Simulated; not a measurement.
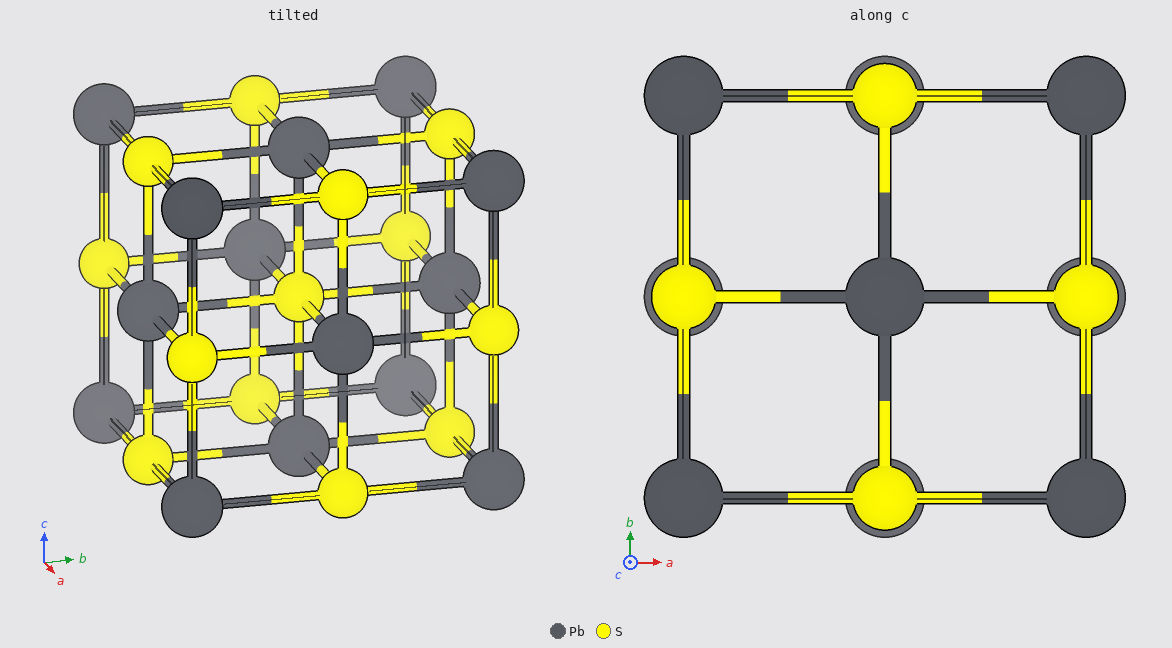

Shown here is a ball-and-stick view of the crystal, taken slightly off an axis and along the c axis. The frame is the conventional unit cell; atoms at its boundary are shown with their periodic copies.

PbS, rock salt (NaCl type), space group Fm-3m (No. 225), a = 6.034 Å, b = 6.034 Å, c = 6.034 Å, α = 90.00°, β = 90.00°, γ = 90.00°. It goes back to a structure type filled with these elements by a generator (whether the compound takes this form wasn't checked). The cell was then strained or its atoms displaced on purpose. A calculation with the program used it as input.

This one geometry was computed with an electronic-structure code (DFT, plane waves, PAW) at four levels of theory: PBE, r2SCAN, r2SCAN with spin-orbit coupling and HSE06. It was relaxed with r2SCAN and then strained.

### How does the band gap change with the level of theory?

r2SCAN with spin-orbit coupling: a gap of 0.30 eV, direct; PBE: a gap of 0.53 eV, direct; r2SCAN: a gap of 0.80 eV, direct; HSE06: a gap of 0.99 eV, direct.

### Collect the results in a table.

| level | cutoff (eV) | k-mesh of the run's cell | gap (eV) | pressure (GPa) |
| --- | --- | --- | --- | --- |
| PBE | 420 | 8×8×8 | 0.53 | -0.7 |
| r2SCAN | 500 | 8×8×8 | 0.80 | -1.6 |
| r2SCAN with spin-orbit coupling | 500 | 8×8×8 | 0.30 | -1.9 |
| HSE06 | 420 | 6×6×6 | 0.99 | -1.8 |

Gaps are taken on the k-mesh, the band path or extra points of each run.

Run times: 4 timed runs behind this (inputs of 2 atoms) took 1.1 to 30 s of wall time each, on 2 threads of AMD EPYC 7R13 (Zen 3), plus one NVIDIA H100 GPU for 2 of the runs. Of these: PBE single point, 1.1 s on 2 threads; r2SCAN single point, 2.1 s on 2 threads; HSE06 single point, 30 s on one NVIDIA H100 GPU, with 2 threads. The times give a sense of scale, and aren't a controlled comparison. The hosts were shared, and the program was a development build.
